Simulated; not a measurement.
## GaAs: a changed input and its effect

System: GaAs (P2₁, 4 atoms in the cell).
Method of run 1: DFT, r2SCAN, plane waves, PAW, no spin polarisation.

The structure was built on a prototype by a generator. The geometry comes from this level: r2SCAN (a point of a series of strains). Text and figures count atoms from 1; the logs count them from 0 in places.

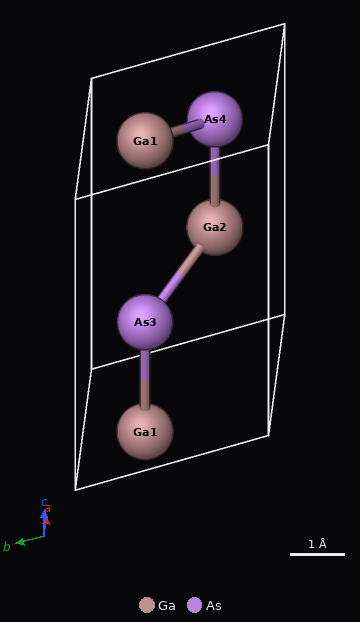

The input geometry (ball-and-stick view of the cell of the calculation, seen at an oblique angle; atoms are numbered from 1 in the order of the input).

Input, run 1:
```yaml
crystal:
  lattice:
    - [3.9943924414, -0.0421408403, 0.0]
    - [-2.0336912589, 3.4803157471, 0.0]
    - [0.0, 0.0, 6.5845663313]
  atoms:
    - { symbol: Ga, position: [0.3324583, 0.6666242762, 0.0005652432] }
    - { symbol: Ga, position: [0.6675417, 0.3333757238, 0.5005652432] }
    - { symbol: As, position: [0.3379433449, 0.6668194641, 0.3744347568] }
    - { symbol: As, position: [0.6620566551, 0.3331805359, 0.8744347568] }
kpoints:
  mp_grid: { grid: [12, 12, 4] }
  band_path:
    path:
      - [0.0, 0.0, 0.0]
      - [0.5, 0.0, 0.0]
      - [0.3333333333, 0.3333333333, 0.0]
      - [0.0, 0.0, 0.5]
      - [0.5, 0.0, 0.5]
      - [0.3333333333, 0.3333333333, 0.5]
    npoints: 1
hamiltonian:
  xc: r2scan
scf:
  occupations: { method: fixed }
  n_extra_bands: 5
output:
  forces: true
  stress: true
  eigenvalues: true
```

Launched with:
```bash
dft run input.yaml --threads 4 --pin off --max-ram 3686MiB --backend cpu --events-out ev --progress --plain --runs-dir out
```

Hardware: 4 threads of an Arm (aarch64) CPU, shared host.

Output, shortened to warnings, some set-up lines, iterations and results (run 1):
```
Basis set: ecut = 500 eV, 2309 PW (Γ), exchange–correlation on 120×120×200 points (64 copies of the dense FFT grid, shifted against one another)
Symmetry: 2 space group operations
k-points: 222 of 576 (time reversal used)
Initial density: superposition of atomic densities (neutral atoms: chi_scale 0, normalization atom), corrected by the library's trained network
[...]
SCF iter   1: F=—  HF=-17311.444896 eV  |F-HF|=—  |Δ(HF+E_count)|=         —  Δρ=8.07e-3  dr2=2.21e-2  dr2_τ=8.69e-3  ethr=1.77e-3  ⟨swp⟩=4.8  Hψ=24634  notcnv=0  defer=609
SCF iter   2: F=—  HF=-17311.462898 eV  |F-HF|=—  |Δ(HF+E_count)|=   1.80e-2  Δρ=2.07e-3  dr2=2.24e-3  dr2_τ=7.57e-5  ethr=3.95e-5  ⟨swp⟩=3.0  Hψ=16173  notcnv=0  defer=666
SCF iter   3: F=—  HF=-17311.462644 eV  |F-HF|=—  |Δ(HF+E_count)|=   2.54e-4  Δρ=1.80e-3  dr2=1.24e-3  dr2_τ=7.05e-6  ethr=4.00e-6  ⟨swp⟩=2.0  Hψ=11544  notcnv=0  defer=666
SCF iter   4: F=—  HF=-17311.462884 eV  |F-HF|=—  |Δ(HF+E_count)|=   2.40e-4  Δρ=2.92e-4  dr2=5.71e-5  dr2_τ=1.27e-6  ethr=2.22e-6  ⟨swp⟩=3.0  Hψ=13764  notcnv=0  defer=666
SCF iter   5: F=—  HF=-17311.462862 eV  |F-HF|=—  |Δ(HF+E_count)|=   2.28e-5  Δρ=9.70e-5  dr2=5.77e-6  dr2_τ=1.84e-7  ethr=1.02e-7  ⟨swp⟩=2.0  Hψ=13320  notcnv=0  defer=247
SCF iter   6: F=—  HF=-17311.462869 eV  |F-HF|=—  |Δ(HF+E_count)|=   6.89e-6  Δρ=3.51e-5  dr2=1.45e-6  dr2_τ=1.46e-8  ethr=1.03e-8  ⟨swp⟩=2.0  Hψ=11099  notcnv=0  defer=237
SCF iter   7: F=—  HF=-17311.462870 eV  |F-HF|=—  |Δ(HF+E_count)|=   1.04e-6  Δρ=9.44e-6  dr2=1.35e-7  dr2_τ=5.94e-10  ethr=2.58e-9  ⟨swp⟩=2.0  Hψ=8880  notcnv=0  defer=252
SCF iter   8: F=-17311.462870 eV  HF=-17311.462870 eV  |F-HF|=1.46e-11  |Δ(HF+E_count)|=   1.42e-8  Δρ=8.86e-7  dr2=7.95e-10  dr2_τ=1.01e-11  ethr=1.79e-10  ⟨swp⟩=9.5  …
SCF 1 converged in 8 iterations: F = -17311.462870 eV  dr2 = 7.95e-10
NSCF: frozen V_eff on 6 k-points
SCF converged after 8 iterations
Free energy (F): -17311.462870 eV
Harris-Foulkes:  -17311.462870 eV  (|F-HF|=1.46e-11)
Internal energy: -17311.462870 eV  (E = F + TS)
E sigma→0 (E₀):  -17311.462870 eV
Fermi energy:    8.013071 eV
--- Per-component energies (eV) ---
  E_band       = -666.590502
  E_kinetic    = 436.891699
  E_local      = -7872.182623  (includes V_loc(G=0)·N_el)
  E_nonlocal   = -485.690198
  E_hartree    = 3969.272517
  E_xc         = -273.059256
  E_vxc        = -287.596496  (∫ρ·V_xc dr)
  E_paw        = -7704.182096  (= ΣΔE_a)
  E_vpaw       = -411.567815  (= ΣTr[D̂ρ^β])
  E_aug_tail   = -0.000089  (compensation charges beyond the density's cutoff)
  E_vtau       = 15.011606  (kinetic-family band-sum trace: ∫τ·v_τ [+ j·A + Jᵃ·Aᵃ] dr)
  E_ewald      = -5378.291868
  E_core_change = -4.220955  (= ΣΔE_core)
  E_smearing   = -0.000000  (= −TS)
  E_closure    = 0.000000  (closes the sum)
  Σ components = -17311.462870   (vs F -17311.462870, Δ=0.00e0)
--- Forces (eV/Å), atoms counted from 1 ---
  atom   1  Ga     0.00189543    -0.00013179    -0.00090562
  atom   2  Ga    -0.00189543     0.00013179    -0.00090562
  atom   3  As     0.00138287     0.00006271     0.00090248
  atom   4  As    -0.00138287    -0.00006271     0.00090248
  max |Σ_I F_I| component: 6.26e-6 eV/Å
--- Stress (GPa, compression-positive) ---
       -0.024188       1.015786       0.000000
        1.015786       0.020075       0.000000
        0.000000       0.000000       0.044497
  P = ⅓ Tr σ = 0.0135 GPa (0.135 kbar)
```

For run 2 the input was changed thus:
```diff
-  xc: r2scan
+  xc: pbe
-  occupations: { method: fixed }
+  occupations: { method: fermi_dirac, width: 0.02 }
+  write_density: true
+  write_potential: true
+  elf: true
+  volumetric_format: npy
```

How does run 2 compare with run 1?

The total energies belong to different methods, so their difference says nothing on which is more stable or more accurate. The gap on the mesh goes from 0.89 to 0.40 eV. The pressure goes from 0.01 to 2.75 GPa. The functional changes from r2SCAN to PBE. The SCF takes 6 iterations against 8. The default cutoff goes from 500 to 420 eV with the change. The plane waves at Γ go from 2309 to 1779.

Output, shortened to warnings, some set-up lines, iterations and results (run 2):
```
Basis set: ecut = 420 eV, 1779 PW (Γ), exchange–correlation on 54×54×90 points (8 copies of the dense FFT grid, shifted against one another)
Symmetry: 2 space group operations
k-points: 222 of 576 (time reversal used)
Initial density: superposition of atomic densities (neutral atoms: chi_scale 0, normalization atom), corrected by the library's trained network
[...]
SCF iter   1: F=—  HF=-17279.639144 eV  |F-HF|=—  |Δ(HF+E_count)|=         —  Δρ=1.60e-3  dr2=3.84e-3  ethr=1.77e-3  ⟨swp⟩=6.1  Hψ=27115  notcnv=0
SCF iter   2: F=—  HF=-17279.637054 eV  |F-HF|=—  |Δ(HF+E_count)|=   2.09e-3  Δρ=8.83e-4  dr2=8.89e-4  ethr=6.86e-6  ⟨swp⟩=2.0  Hψ=13987  notcnv=0  defer=221
SCF iter   3: F=—  HF=-17279.636935 eV  |F-HF|=—  |Δ(HF+E_count)|=   1.19e-4  Δρ=3.80e-4  dr2=2.05e-4  ethr=1.59e-6  ⟨swp⟩=2.0  Hψ=11108  notcnv=0  defer=221
SCF iter   4: F=—  HF=-17279.636958 eV  |F-HF|=—  |Δ(HF+E_count)|=   2.27e-5  Δρ=1.65e-4  dr2=2.66e-5  ethr=3.67e-7  ⟨swp⟩=2.1  Hψ=9191  notcnv=0  defer=221
SCF iter   5: F=—  HF=-17279.636966 eV  |F-HF|=—  |Δ(HF+E_count)|=   8.10e-6  Δρ=4.67e-5  dr2=2.32e-6  ethr=4.76e-8  ⟨swp⟩=2.0  Hψ=11101  notcnv=0  defer=221
SCF iter   6: F=-17279.636967 eV  HF=-17279.636967 eV  |F-HF|=7.36e-8  |Δ(HF+E_count)|=   1.59e-6  Δρ=1.03e-5  dr2=8.56e-8  ethr=1.79e-10  ⟨swp⟩=9.3  Hψ=53837  notcnv=0
SCF 1 converged in 6 iterations: F = -17279.636967 eV  dr2 = 8.56e-8
NSCF: frozen V_eff on 6 k-points
SCF converged after 6 iterations
Free energy (F): -17279.636967 eV
Harris-Foulkes:  -17279.636967 eV  (|F-HF|=7.36e-8)
Internal energy: -17279.636967 eV  (E = F + TS)
E sigma→0 (E₀):  -17279.636967 eV
Entropy (-TS):   -0.000000 eV (-0.000 meV/atom)
Fermi energy:    8.451844 eV
--- Per-component energies (eV) ---
  E_band       = -628.383352
  E_kinetic    = 438.611901
  E_local      = -7864.639806  (includes V_loc(G=0)·N_el)
  E_nonlocal   = -491.460651
  E_hartree    = 3961.642228
  E_xc         = -296.772725
  E_vxc        = -274.773360  (∫ρ·V_xc dr)
  E_paw        = -7648.725822  (= ΣΔE_a)
  E_vpaw       = -359.417026  (= ΣTr[D̂ρ^β])
  E_aug_tail   = -0.000224  (compensation charges beyond the density's cutoff)
  E_ewald      = -5378.291868
  E_smearing   = -0.000000  (= −TS)
  E_closure    = 0.000000  (closes the sum)
  Σ components = -17279.636967   (vs F -17279.636967, Δ=0.00e0)
--- Forces (eV/Å), atoms counted from 1 ---
  atom   1  Ga     0.01032326    -0.00018901     0.00202335
  atom   2  Ga    -0.01032326     0.00018901     0.00202335
  atom   3  As     0.01314918     0.00006591    -0.00203553
  atom   4  As    -0.01314918    -0.00006591    -0.00203553
  max |Σ_I F_I| component: 2.44e-5 eV/Å
--- Stress (GPa, compression-positive) ---
        2.727050       0.934036       0.000000
        0.934036       2.767528       0.000000
        0.000000       0.000000       2.751001
  P = ⅓ Tr σ = 2.7485 GPa (27.485 kbar)
```

The two runs side by side:

```csv
quantity,run 1,run 2
outcome,converged,converged
free energy per atom (eV),−4327.8657,−4319.9092
gap on the mesh (eV),0.89,0.40
pressure (GPa),0.01,2.75
largest force (eV/Å),0.002,0.013
SCF iterations,8,6
irreducible k-points,222,222
plane waves at Γ,2309,1779
wall time (shared host),53 s,22 s
```
